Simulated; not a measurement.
# Single-point calculation, with input and output: Si$_{64}$

Si$_{64}$ (Fd-3m, 64 atoms in the cell), computed with DFT, HSE06, PAW, plane waves (unnamed code).

The structure was built on a prototype by a generator.

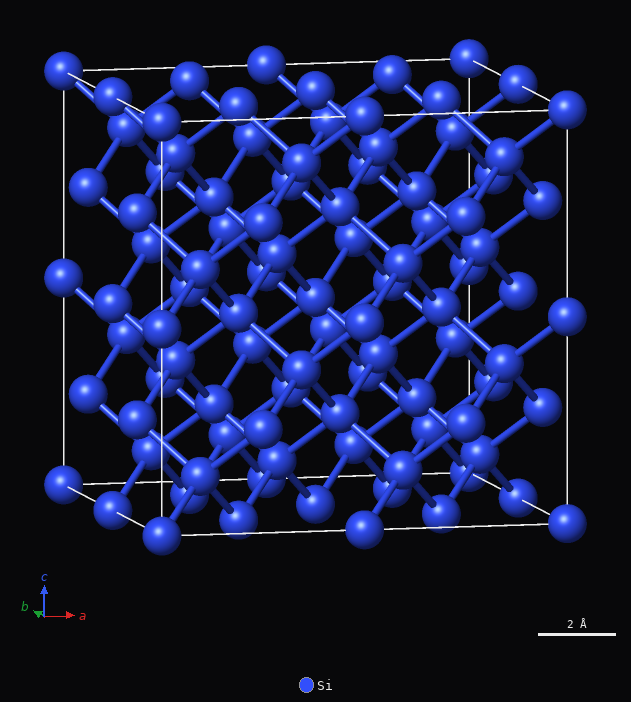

*The structure as given in the input (ball-and-stick view of the cell of the calculation, seen slightly off an axis).*

**Summary**

- outcome: converged
- space group (tolerance 0.01 Å): Fd-3m (227)
- electrons treated: 256
- free energy: −40716.6213 eV
- Fermi energy: 6.544 eV
- largest force (length of the vector): under 0.001 eV/Å
- hardware: 7 CPU threads, shared host
- wall time: 1.9 min (CPU time 12 min)
- peak memory: 4.6 GiB

**Remarks**

The k-point mesh may be coarse for a cell of this size, so the results may not be converged.

**The input**
```yaml
crystal:
  lattice:
    - [10.865579, 0.000000, 0.000000]
    - [0.000000, 10.865579, 0.000000]
    - [0.000000, 0.000000, 10.865579]
  atoms:
    - { symbol: Si, position: [0.000000, 0.000000, 0.000000] }
    - { symbol: Si, position: [0.000000, 0.000000, 0.500000] }
    - { symbol: Si, position: [0.000000, 0.500000, 0.000000] }
    - { symbol: Si, position: [0.000000, 0.500000, 0.500000] }
    - { symbol: Si, position: [0.500000, 0.000000, 0.000000] }
    - { symbol: Si, position: [0.500000, 0.000000, 0.500000] }
    - { symbol: Si, position: [0.500000, 0.500000, 0.000000] }
    - { symbol: Si, position: [0.500000, 0.500000, 0.500000] }
    - { symbol: Si, position: [0.125000, 0.125000, 0.125000] }
    - { symbol: Si, position: [0.125000, 0.125000, 0.625000] }
    - { symbol: Si, position: [0.125000, 0.625000, 0.125000] }
    - { symbol: Si, position: [0.125000, 0.625000, 0.625000] }
    - { symbol: Si, position: [0.625000, 0.125000, 0.125000] }
    - { symbol: Si, position: [0.625000, 0.125000, 0.625000] }
    - { symbol: Si, position: [0.625000, 0.625000, 0.125000] }
    - { symbol: Si, position: [0.625000, 0.625000, 0.625000] }
    - { symbol: Si, position: [0.250000, 0.250000, 0.000000] }
    - { symbol: Si, position: [0.250000, 0.250000, 0.500000] }
    - { symbol: Si, position: [0.250000, 0.750000, 0.000000] }
    - { symbol: Si, position: [0.250000, 0.750000, 0.500000] }
    - { symbol: Si, position: [0.750000, 0.250000, 0.000000] }
    - { symbol: Si, position: [0.750000, 0.250000, 0.500000] }
    - { symbol: Si, position: [0.750000, 0.750000, 0.000000] }
    - { symbol: Si, position: [0.750000, 0.750000, 0.500000] }
    - { symbol: Si, position: [0.375000, 0.375000, 0.125000] }
    - { symbol: Si, position: [0.375000, 0.375000, 0.625000] }
    - { symbol: Si, position: [0.375000, 0.875000, 0.125000] }
    - { symbol: Si, position: [0.375000, 0.875000, 0.625000] }
    - { symbol: Si, position: [0.875000, 0.375000, 0.125000] }
    - { symbol: Si, position: [0.875000, 0.375000, 0.625000] }
    - { symbol: Si, position: [0.875000, 0.875000, 0.125000] }
    - { symbol: Si, position: [0.875000, 0.875000, 0.625000] }
    - { symbol: Si, position: [0.250000, 0.000000, 0.250000] }
    - { symbol: Si, position: [0.250000, 0.000000, 0.750000] }
    - { symbol: Si, position: [0.250000, 0.500000, 0.250000] }
    - { symbol: Si, position: [0.250000, 0.500000, 0.750000] }
    - { symbol: Si, position: [0.750000, 0.000000, 0.250000] }
    - { symbol: Si, position: [0.750000, 0.000000, 0.750000] }
    - { symbol: Si, position: [0.750000, 0.500000, 0.250000] }
    - { symbol: Si, position: [0.750000, 0.500000, 0.750000] }
    - { symbol: Si, position: [0.375000, 0.125000, 0.375000] }
    - { symbol: Si, position: [0.375000, 0.125000, 0.875000] }
    - { symbol: Si, position: [0.375000, 0.625000, 0.375000] }
    - { symbol: Si, position: [0.375000, 0.625000, 0.875000] }
    - { symbol: Si, position: [0.875000, 0.125000, 0.375000] }
    - { symbol: Si, position: [0.875000, 0.125000, 0.875000] }
    - { symbol: Si, position: [0.875000, 0.625000, 0.375000] }
    - { symbol: Si, position: [0.875000, 0.625000, 0.875000] }
    - { symbol: Si, position: [0.000000, 0.250000, 0.250000] }
    - { symbol: Si, position: [0.000000, 0.250000, 0.750000] }
    - { symbol: Si, position: [0.000000, 0.750000, 0.250000] }
    - { symbol: Si, position: [0.000000, 0.750000, 0.750000] }
    - { symbol: Si, position: [0.500000, 0.250000, 0.250000] }
    - { symbol: Si, position: [0.500000, 0.250000, 0.750000] }
    - { symbol: Si, position: [0.500000, 0.750000, 0.250000] }
    - { symbol: Si, position: [0.500000, 0.750000, 0.750000] }
    - { symbol: Si, position: [0.125000, 0.375000, 0.375000] }
    - { symbol: Si, position: [0.125000, 0.375000, 0.875000] }
    - { symbol: Si, position: [0.125000, 0.875000, 0.375000] }
    - { symbol: Si, position: [0.125000, 0.875000, 0.875000] }
    - { symbol: Si, position: [0.625000, 0.375000, 0.375000] }
    - { symbol: Si, position: [0.625000, 0.375000, 0.875000] }
    - { symbol: Si, position: [0.625000, 0.875000, 0.375000] }
    - { symbol: Si, position: [0.625000, 0.875000, 0.875000] }
kpoints:
  mp_grid: { grid: [1, 1, 1] }
hamiltonian:
  xc: hse06
scf:
  occupations: { method: fermi_dirac, width: 0.01 }
output:
  forces: true
  eigenvalues: true
  populations: true
  eigenstates: { kpoints: [[0, 0, 0]], e_range: [-6.0, 6.0], localisation: true }
```

**Log**
```
Pseudopotentials: kind: paw
Functional definition: HSE06
  parameter a = 0.25
  parameter omega = 0.11/bohr
  exchange = pbe_x - a*pbe_x_sr(omega) + a*exact_x_sr(omega)
  correlation = pbe_c
Crystal: 64 atoms, lattice volume = 1282.799 Å³
Basis set: ecut = 420 eV, 25173 PW (Γ), exchange–correlation on 150×150×150 points (8 copies of the dense FFT grid, shifted against one another)
Bands: 192, of which v1, the nominal top of the filled ones, is band 128 counted from 1 (127 counted from 0)
Symmetry: 1536 space group operations
Space group: Fd-3m (ITA 227), of the structure as read, at distance tolerance 1.1e-4 Å
k-points: 1
Non-local potential: Si, projectors of the file, l = 0: 2, l = 1: 2, l = 2: 2
PAW form: soft (Blöchl's): semilocal exchange-correlation on the pseudo side does not see the compensation charge
PAW frozen core: Si, regenerated for the run's functional, and the local potential with it (the file was generated under x = pbe(κ = 0.804, μ = 0.2195149727645171), c = pbe(β = 0.06672455060314922))
PAW one-centre angular grid: Si, 110 points (default); XC on 64 Gauss nodes
Initial density: superposition of atomic densities (neutral atoms: chi_scale 0, normalization atom), corrected by the library's trained network
Initial wavefunctions: pseudopotential atomic-orbital guess
Functional: x = pbe(κ = 0.804, μ = 0.2195149727645171), c = pbe(β = 0.06672455060314922), warm-up for x = pbe(κ = 0.804, μ = 0.2195149727645171) + 0.25 (exact − pbe) at short range (hse, ω = 0.20786987370883472 Å⁻¹), c = pbe(β = 0.06672455060314922); HSE06 as pw.x's `hse` composes it (authors' and Libxc's form: `xc: wpbeh`)
SCF iter   1: F=—  HF=-40684.635796 eV  |F-HF|=—  |Δ(HF+E_count)|=         —  Δρ=1.91e-3  dr2=7.02e-2  ethr=1.77e-3  ⟨swp⟩=8.0  Hψ=989  notcnv=0
preconditioner: auto → none  [insulator: Δε(μ)=0.703 eV  Ē_g=8.007 eV  σ=0.010 eV  W_gap=1.00  n_scr=202 (ndim 8)  ℏωp=16.6 eV  f_vac=0.000  D(μ)=0.00/eV (n_scr^D=0)]
SCF iter   2: F=—  HF=-40684.633517 eV  |F-HF|=—  |Δ(HF+E_count)|=   2.28e-3  Δρ=9.41e-4  dr2=1.46e-2  ethr=2.74e-5  ⟨swp⟩=14.0  Hψ=712  notcnv=0
iter 3 solved again at ethr=7.78e-8 eV; its pass at ethr=5.70e-6 eV (dr2=1.99e-4 eV) is discarded
SCF iter   3: F=—  HF=-40684.632548 eV  |F-HF|=—  |Δ(HF+E_count)|=   9.69e-4  Δρ=1.50e-4  dr2=2.76e-4  ethr=7.78e-8  ⟨swp⟩=4.0  Hψ=939  notcnv=0
eigensolver tolerance schedule calibrated: the retry pair's looser diagonalisation under-reported the residual by θ = 0.28 (0.15/decade); ethr = c·dr2/N_el runs at the constant in force after the calibration composes with the one it found (an armed cap, an earlier calibration), c = 4.5e-2
SCF iter   4: F=-40684.632507 eV  HF=-40684.632493 eV  |F-HF|=1.45e-5  |Δ(HF+E_count)|=   5.52e-5  Δρ=2.56e-5  dr2=6.84e-6  ethr=4.81e-8  ⟨swp⟩=3.0  Hψ=426  notcnv=0
SCF 1 stopped early in 4 iterations: F = -40684.632507 eV  dr2 = 6.84e-6
  greatest PAW one-centre occupation: 0.625 electrons in one spin orbital (limit 2), on the Si atom at site 63 (counted from 0), in its partial waves of l = 0
Initial density: handed on by an earlier stage of this run
Initial wavefunctions: those handed on with the density
Functional: x = pbe(κ = 0.804, μ = 0.2195149727645171) + 0.25 (exact − pbe) at short range (hse, ω = 0.20786987370883472 Å⁻¹), c = pbe(β = 0.06672455060314922); HSE06 as pw.x's `hse` composes it (authors' and Libxc's form: `xc: wpbeh`)
Exchange kernel: α = 0.2500, screened, ω = 0.2079 Å⁻¹, Wigner–Seitz truncation, v(0) = 943.1428 eV·Å³, q-mesh 1×1×1, nearest image of the exchange supercell L = 10.87 Å, pair-density grid 48×48×48, without the augmentation charges, whose exchange is taken in its separable form (sized by the pseudopotential files, 75×75×75 at the most), smooth part of the exchange summed in real space on grids 48×4
Frozen-core exchange: fock
SCF iter   1: F=—  HF=-40716.564618 eV  |F-HF|=—  |Δ(HF+E_count)|=         —  Δρ=2.93e-3  dr2=8.56e-2  ethr=2.67e-8  ⟨swp⟩=10.0  Hψ=1269  notcnv=0
preconditioner: auto → none  [insulator: Δε(μ)=1.275 eV  Ē_g=9.148 eV  σ=0.010 eV  W_gap=1.00  n_scr=202 (ndim 8)  ℏωp=16.6 eV  f_vac=0.000  D(μ)=0.00/eV (n_scr^D=0)]
SCF iter   2: F=—  HF=-40716.529918 eV  |F-HF|=—  |Δ(HF+E_count)|=   3.47e-2  Δρ=1.35e-3  dr2=2.34e-2  ethr=2.67e-8  ⟨swp⟩=5.0  Hψ=663  notcnv=0
SCF iter   3: F=—  HF=-40716.621020 eV  |F-HF|=—  |Δ(HF+E_count)|=   9.11e-2  Δρ=4.96e-4  dr2=2.29e-3  ethr=2.67e-8  ⟨swp⟩=5.0  Hψ=742  notcnv=0
SCF iter   4: F=—  HF=-40716.620262 eV  |F-HF|=—  |Δ(HF+E_count)|=   7.58e-4  Δρ=5.36e-5  dr2=2.47e-4  ethr=2.67e-8  ⟨swp⟩=4.0  Hψ=555  notcnv=0
SCF iter   5: F=-40716.622873 eV  HF=-40716.622925 eV  |F-HF|=5.19e-5  |Δ(HF+E_count)|=   2.66e-3  Δρ=9.44e-5  dr2=1.04e-4  ethr=3.36e-9  ⟨swp⟩=5.0  Hψ=705  notcnv=0
SCF 2 stopped early in 5 iterations: F = -40716.622873 eV  dr2 = 1.04e-4
  greatest PAW one-centre occupation: 0.631 electrons in one spin orbital (limit 2), on the Si atom at site 63 (counted from 0), in its partial waves of l = 0
hybrid outer 1: dexx = +1.187e-1 eV, tail = 2.59e-4 eV
SCF iter   1: F=—  HF=-40716.621286 eV  |F-HF|=—  |Δ(HF+E_count)|=         —  Δρ=1.29e-5  dr2=2.57e-6  ethr=5.06e-7  ⟨swp⟩=3.0  Hψ=403  notcnv=0
preconditioner: auto → none  [insulator: Δε(μ)=1.317 eV  Ē_g=9.164 eV  σ=0.010 eV  W_gap=1.00  n_scr=202 (ndim 8)  ℏωp=16.6 eV  f_vac=0.000  D(μ)=0.00/eV (n_scr^D=0)]
SCF iter   2: F=—  HF=-40716.621286 eV  |F-HF|=—  |Δ(HF+E_count)|=   3.31e-7  Δρ=1.76e-6  dr2=1.27e-7  ethr=4.37e-10  ⟨swp⟩=4.0  Hψ=516  notcnv=0
SCF iter   3: F=-40716.621287 eV  HF=-40716.621287 eV  |F-HF|=7.44e-9  |Δ(HF+E_count)|=   5.93e-7  Δρ=9.91e-7  dr2=1.40e-8  ethr=2.56e-12  ⟨swp⟩=5.0  Hψ=693  notcnv=0
SCF 3 converged in 3 iterations: F = -40716.621287 eV  dr2 = 1.40e-8
```

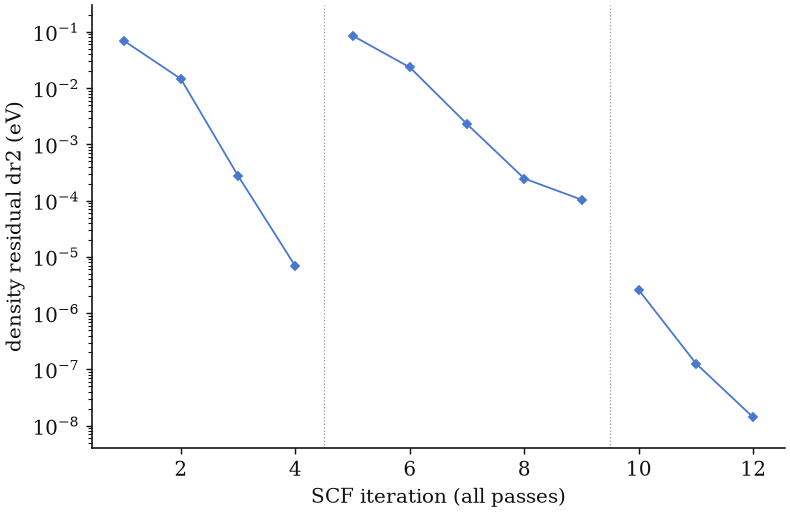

*Convergence of the self-consistent field: density residual dr2 against the SCF iteration. The run starts with a semilocal functional; after that each stretch between dotted lines is one SCF of the hybrid functional between two exact rebuilds of the exchange operator by the outer loop. Early passes are stopped at a loose threshold.*

The passes take 4, 5 and 3 iterations.

```
hybrid outer 2: dexx = +6.834e-7 eV, tail = 2.95e-8 eV, Δε = 1.18e-3 eV (about 4.80e-5 eV left of the loop's levels)
NSCF: frozen V_eff on 1 k-points
hybrid SCF converged: 2 outer / 8 inner (+4 warm-up), last move |dexx| = 6.83e-7 eV, tail = 2.95e-8 eV
Stability not checked: this state was not tested for a lower state beside it, because the functional holds exact exchange (a hybrid, or Hartree-Fock), whose exchange loop this test does not read (fock_operator; see scf.lower_state_search)
Free energy (F): -40716.621287 eV
Harris-Foulkes:  -40716.621287 eV  (|F-HF|=7.44e-9)
Internal energy: -40716.621287 eV  (E = F + TS)
E sigma→0 (E₀):  -40716.621287 eV
Fermi energy:    6.544477 eV
--- Per-component energies (eV) ---
  E_band       = 91.451078
  E_kinetic    = 2611.135364
  E_local      = -1740.456243  (includes V_loc(G=0)·N_el)
  E_nonlocal   = 1619.281299
  E_hartree    = 489.505800
  E_xc         = -2881.805157
  E_vxc        = -2447.316052  (∫ρ·V_xc dr)
  E_exx        = -359.542812  (= α·E_x^exact, valence–valence)
  E_paw        = -33140.751128  (= ΣΔE_a)
  E_vpaw       = -211.123681  (= ΣTr[D̂ρ^β])
  E_aug_tail   = 0.000379  (compensation charges beyond the density's cutoff)
  E_ewald      = -7310.205344
  E_core_change = -3.783445  (= ΣΔE_core)
  E_smearing   = -0.000000  (= −TS)
  E_closure    = -0.000000  (closes the sum)
  Σ components = -40716.621287   (vs F -40716.621287, Δ=1.46e-11)
--- Forces (eV/Å), atoms counted from 1 ---
  atom   1  Si    -0.00000000    -0.00000000     0.00000000
  atom   2  Si    -0.00000000    -0.00000000     0.00000000
  atom   3  Si    -0.00000000    -0.00000000    -0.00000000
  atom   4  Si    -0.00000000    -0.00000000    -0.00000000
  atom   5  Si    -0.00000000    -0.00000000     0.00000000
  atom   6  Si    -0.00000000    -0.00000000     0.00000000
  atom   7  Si    -0.00000000    -0.00000000     0.00000000
  atom   8  Si    -0.00000000    -0.00000000     0.00000000
  atom   9  Si    -0.00000000    -0.00000000     0.00000000
  atom  10  Si    -0.00000000    -0.00000000     0.00000000
  atom  11  Si    -0.00000000     0.00000000    -0.00000000
  atom  12  Si    -0.00000000    -0.00000000    -0.00000000
  atom  13  Si    -0.00000000    -0.00000000     0.00000000
  atom  14  Si    -0.00000000    -0.00000000     0.00000000
  atom  15  Si     0.00000000    -0.00000000     0.00000000
  atom  16  Si     0.00000000    -0.00000000    -0.00000000
  atom  17  Si    -0.00000000     0.00000000     0.00000000
  atom  18  Si    -0.00000000    -0.00000000    -0.00000000
  atom  19  Si    -0.00000000     0.00000000     0.00000000
  atom  20  Si    -0.00000000     0.00000000     0.00000000
  atom  21  Si    -0.00000000    -0.00000000    -0.00000000
  atom  22  Si    -0.00000000    -0.00000000    -0.00000000
  atom  23  Si    -0.00000000     0.00000000     0.00000000
  atom  24  Si     0.00000000     0.00000000    -0.00000000
  atom  25  Si    -0.00000000    -0.00000000     0.00000000
  atom  26  Si    -0.00000000     0.00000000     0.00000000
  atom  27  Si    -0.00000000    -0.00000000    -0.00000000
  atom  28  Si    -0.00000000     0.00000000     0.00000000
  atom  29  Si    -0.00000000    -0.00000000     0.00000000
  atom  30  Si     0.00000000     0.00000000    -0.00000000
  atom  31  Si    -0.00000000     0.00000000    -0.00000000
  atom  32  Si    -0.00000000     0.00000000     0.00000000
  atom  33  Si    -0.00000000    -0.00000000     0.00000000
  atom  34  Si    -0.00000000    -0.00000000     0.00000000
  atom  35  Si     0.00000000    -0.00000000     0.00000000
  atom  36  Si     0.00000000     0.00000000     0.00000000
  atom  37  Si    -0.00000000    -0.00000000     0.00000000
  atom  38  Si    -0.00000000    -0.00000000     0.00000000
  atom  39  Si     0.00000000    -0.00000000     0.00000000
  atom  40  Si     0.00000000     0.00000000    -0.00000000
  atom  41  Si     0.00000000    -0.00000000     0.00000000
  atom  42  Si     0.00000000    -0.00000000     0.00000000
  atom  43  Si    -0.00000000     0.00000000    -0.00000000
  atom  44  Si    -0.00000000    -0.00000000     0.00000000
  atom  45  Si    -0.00000000    -0.00000000    -0.00000000
  atom  46  Si     0.00000000    -0.00000000     0.00000000
  atom  47  Si    -0.00000000    -0.00000000    -0.00000000
  atom  48  Si    -0.00000000    -0.00000000     0.00000000
  atom  49  Si    -0.00000000     0.00000000     0.00000000
  atom  50  Si     0.00000000     0.00000000    -0.00000000
  atom  51  Si    -0.00000000     0.00000000    -0.00000000
  atom  52  Si    -0.00000000     0.00000000     0.00000000
  atom  53  Si    -0.00000000    -0.00000000    -0.00000000
  atom  54  Si    -0.00000000    -0.00000000    -0.00000000
  atom  55  Si    -0.00000000    -0.00000000    -0.00000000
  atom  56  Si    -0.00000000    -0.00000000    -0.00000000
  atom  57  Si    -0.00000000     0.00000000    -0.00000000
  atom  58  Si    -0.00000000    -0.00000000     0.00000000
  atom  59  Si    -0.00000000    -0.00000000    -0.00000000
  atom  60  Si    -0.00000000    -0.00000000     0.00000000
  atom  61  Si     0.00000000    -0.00000000    -0.00000000
  atom  62  Si     0.00000000    -0.00000000     0.00000000
  atom  63  Si    -0.00000000    -0.00000000    -0.00000000
  atom  64  Si    -0.00000000    -0.00000000     0.00000000
  max |Σ_I F_I| component: 1.29e-22 eV/Å
--- Band table (eV) ---
  k-point 0: bands = ["-7.3564", "-6.1573", "-6.1573", "-6.1573", "-6.1573", "-6.1573", "-6.1573", "-5.0877", "-5.0877", "-5.0877", "-5.0877", "-5.0877", "-5.0877", "-5.0877", "-5.0877", "-5.0877", "-5.0877", "-5.0877", "-5.0877", "-4.7668", "-4.7668", "-4.7668", "-4.7668", "-2.7408", "-2.7408", "-2.7408", "-2.7408", "-2.7408", "-2.7408", "-2.5582", "-2.5582", "-2.5582", "-2.5582", "-2.5582", "-2.5582", "-2.5582", "-2.5582", "-2.5582", "-2.5582", "-2.5582",
      "-2.5582", "-1.7891", "-1.7891", "-1.7891", "-1.7891", "-0.1212", "-0.1212", "-0.1212", "-0.1212", "-0.1212", "-0.1212", "-0.1212", "-0.1212", "-0.1212", "-0.1212", "-0.1212", "-0.1212", "1.7218", "1.7218", "1.7218", "1.7218", "1.7218", "1.7218", "1.7218", "1.7218", "1.7218", "1.7218", "1.7218", "1.7218", "1.8453", "1.8453", "1.8453", "1.8453", "1.8453", "1.8453", "1.8453", "1.8453", "1.8453", "1.8453", "1.8453",
      "1.8453", "2.0849", "2.0849", "2.0849", "2.0849", "2.0849", "2.0849", "2.7654", "2.7654", "2.7654", "2.7654", "2.7654", "2.7654", "3.8531", "3.8531", "3.8531", "3.8531", "3.8531", "3.8531", "3.8531", "3.8531", "3.8531", "3.8531", "3.8531", "3.8531", "4.4525", "4.4525", "4.4525", "4.4525", "4.4525", "4.4525", "4.4525", "4.4525", "4.4525", "4.4525", "4.4525", "4.4525", "4.5820", "4.5820", "4.5820",
      "4.5820", "4.5820", "4.5820", "4.5820", "4.5820", "5.8895", "5.8895", "5.8895", "7.2063", "7.2063", "7.2063", "7.2063", "7.2063", "7.2063", "7.6699", "7.6699", "7.6699", "7.6699", "7.6699", "7.6699", "8.1760", "8.1760", "8.1760", "8.1760", "9.0998", "9.0998", "9.0998", "9.0998", "9.0998", "9.0998", "9.0998", "9.0998", "9.0998", "9.0998", "9.0998", "9.0998", "9.2399", "9.2399", "9.2399", "9.7907",
      "9.7907", "9.7907", "9.7907", "9.7907", "9.7907", "10.0374", "10.0374", "10.0374", "10.0374", "10.0374", "10.0374", "10.0374", "10.0374", "10.2487", "10.9414", "10.9414", "10.9414", "10.9414", "10.9414", "10.9414", "10.9414", "10.9414", "10.9414", "10.9414", "10.9414", "10.9414", "11.6525", "11.6525", "11.6525", "11.6525", "11.6525", "11.6525"]
--- Löwdin populations: 64 sites ---
  site symbol       q [e]
     0     Si      3.9616
     1     Si      3.9616
     2     Si      3.9616
     3     Si      3.9616
     4     Si      3.9616
     5     Si      3.9616
     6     Si      3.9616
     7     Si      3.9616
     8     Si      3.9616
     9     Si      3.9616
    10     Si      3.9616
    11     Si      3.9616
    12     Si      3.9616
    13     Si      3.9616
    14     Si      3.9616
    15     Si      3.9616
    16     Si      3.9616
    17     Si      3.9616
    18     Si      3.9616
    19     Si      3.9616
    20     Si      3.9616
    21     Si      3.9616
    22     Si      3.9616
    23     Si      3.9616
    24     Si      3.9616
    25     Si      3.9616
    26     Si      3.9616
    27     Si      3.9616
    28     Si      3.9616
    29     Si      3.9616
    30     Si      3.9616
    31     Si      3.9616
    32     Si      3.9616
    33     Si      3.9616
    34     Si      3.9616
    35     Si      3.9616
    36     Si      3.9616
    37     Si      3.9616
    38     Si      3.9616
    39     Si      3.9616
    40     Si      3.9616
    41     Si      3.9616
    42     Si      3.9616
    43     Si      3.9616
    44     Si      3.9616
    45     Si      3.9616
    46     Si      3.9616
    47     Si      3.9616
    48     Si      3.9616
    49     Si      3.9616
    50     Si      3.9616
    51     Si      3.9616
    52     Si      3.9616
    53     Si      3.9616
    54     Si      3.9616
    55     Si      3.9616
    56     Si      3.9616
    57     Si      3.9616
    58     Si      3.9616
    59     Si      3.9616
    60     Si      3.9616
    61     Si      3.9616
    62     Si      3.9616
    63     Si      3.9616
  spilling = 0.009591 (of n_electrons = 256.000000)
```
